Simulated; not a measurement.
**Co: density, localisation and related maps**

Input file:

```
crystal:
  lattice:
    - [-2.8976667275, 2.9046306107, 1.2009392214]
    - [2.9046306107, -2.8976667275, 1.2009392214]
    - [1.5611084651, 1.5611084651, -1.1881848566]
  atoms:
    - { symbol: Co, position: [0.0002997818, 0.9997002182, 0.0], spin: 1.968, spin_axis: [0, 0, 1] }
    - { symbol: Co, position: [0.7497002182, 0.2502997818, 0.5], spin: 1.968, spin_axis: [0, 0, 1] }
hamiltonian:
  xc: r2scan
  pseudopotentials:
    kind: paw_fr
    paw:
      Co: "pseudopotentials/Co.paw"
basis:
  ecutwfc: 500
  fft_grid_basis: typed
kpoints:
  mp_grid: { grid: [15, 15, 14], shift: [0, 0, 0] }
magnetization:
  noncollinear: true
  spin_orbit: true
scf:
  occupations: { method: fermi_dirac, width: 0.05 }
output:
  write_density: true
  write_potential: true
  elf: true
  volumetric_format: npy
```

Run with:

```sh
dft run input.yaml --threads 2 --pin off --max-ram 6144MiB --backend cpu --events-out ev --progress --plain --runs-dir out
```

Space group C2/c; set up as Co, beta-Sn type; a generated structure, not necessarily the stable one.

Theory: DFT, r2SCAN, plane waves (500 eV) with PAW, fully relativistic with spin-orbit coupling.

In a PAW calculation such maps are meaningful between the atoms, not at the nuclei.

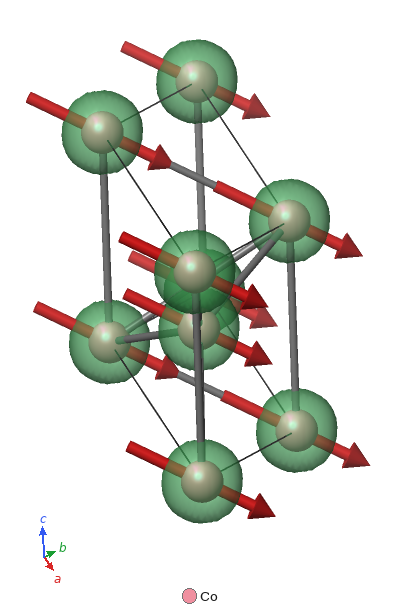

Figure 1. Isosurface of the size of the magnetisation density at 1 e/Å³ (green), with the spin moments of the magnetic sites as arrows; seen slightly off an axis.

How are the spin moments arranged, and how large are they?

Spin moments: Co 1.9 μB. All point the same way (ferromagnetic), along [1 1 0] of the cell.

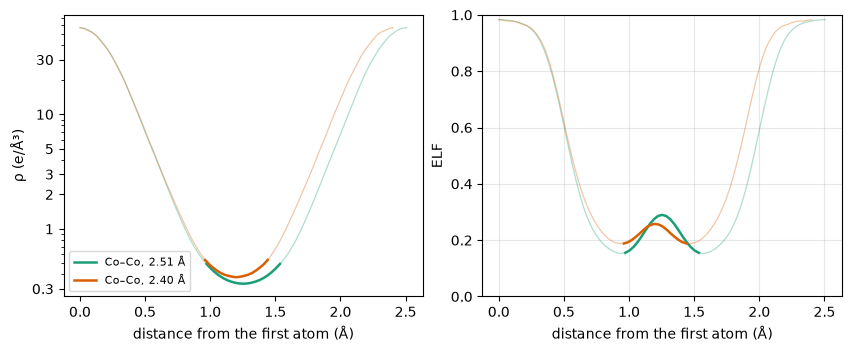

Figure 2. Valence charge density (pseudo) and electron localisation function along straight lines between neighbouring atoms. Thin, pale parts lie inside the atomic spheres.

Compare the contacts.

Co–Co (2.51 Å): ρ at the midpoint is about 0.33 e/Å³; the ELF is about 0.30 at the midpoint; no shared electron pair shows on this line.
Co–Co (2.40 Å): ρ at the midpoint is about 0.38 e/Å³; the ELF is about 0.25 at the midpoint; no localised pair shows between them.

Does the calculation give a band gap?

It has no gap at the Fermi level at this level of theory.

The run behind this (2 atoms in its input) took 12 min of wall time on 2 threads of Intel Xeon Platinum 8259CL (Skylake/Cascade Lake). The host was shared with other jobs. The program was a development build.
